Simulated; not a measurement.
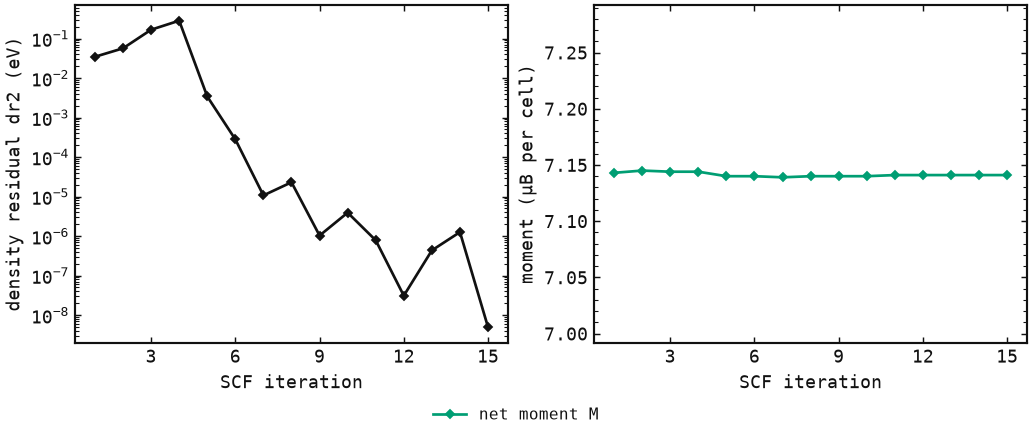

The plot shows the SCF iterations of a calculation: density residual dr2, magnetic moments. The run starts from the density of an earlier run. dr2 is the charge part; the magnetisation has a residual of its own.

Program: an electronic-structure code.

```
crystal:
  lattice:
    - [-0.063168, 3.654949, 0.01972]
    - [3.671366, -0.063168, 0.052358]
    - [1.73538, 1.770009, -4.620659]
  atoms:
    - { symbol: Gd, position: [0.030469, 0.97399, 0.956764] }
    - { symbol: Co, position: [0.719088, 0.218817, 0.514513] }
    - { symbol: Co, position: [0.274463, 0.757999, 0.511318] }
    - { symbol: B, position: [0.378545, 0.396316, 0.20164] }
    - { symbol: B, position: [0.606382, 0.590559, 0.762288] }
kpoints:
  mp_grid: { grid: [5, 5, 4], shift: [0.0, 0.0, 0.5] }
magnetization:
  spin_polarized: true
scf:
  occupations: { method: gaussian, width: 0.0536 }
  lower_state_search: "off"
  max_iter: 200
hamiltonian:
  pseudopotentials: { kind: paw }
  xc: pbe
basis:
  ecutwfc: 420
  fft_grid_basis: typed
output:
  forces: true
  stress: true
  eigenvalues: true
  bader: true
  populations: true
  elf: true
  write_potential: true
  volumetric_format: npy
  dos:
    e_range: [-12, 8]
    de: 0.05
    projected: { site_lists: { B: [B], Co: [Co], Gd: [Gd] } }
checkpoint:
  read: saved_state
```

Was self-consistency reached?

Converged, in 15 iterations. The residual falls unevenly and jumps up by a factor of two or more 5 times on the way down.

How do the moments develop?

The net moment stays at 7.1 μB per cell.

Run time: the run behind this (5 atoms in its input) needed 1.9 min of wall time on one thread (processor not recorded). The program was a development build.
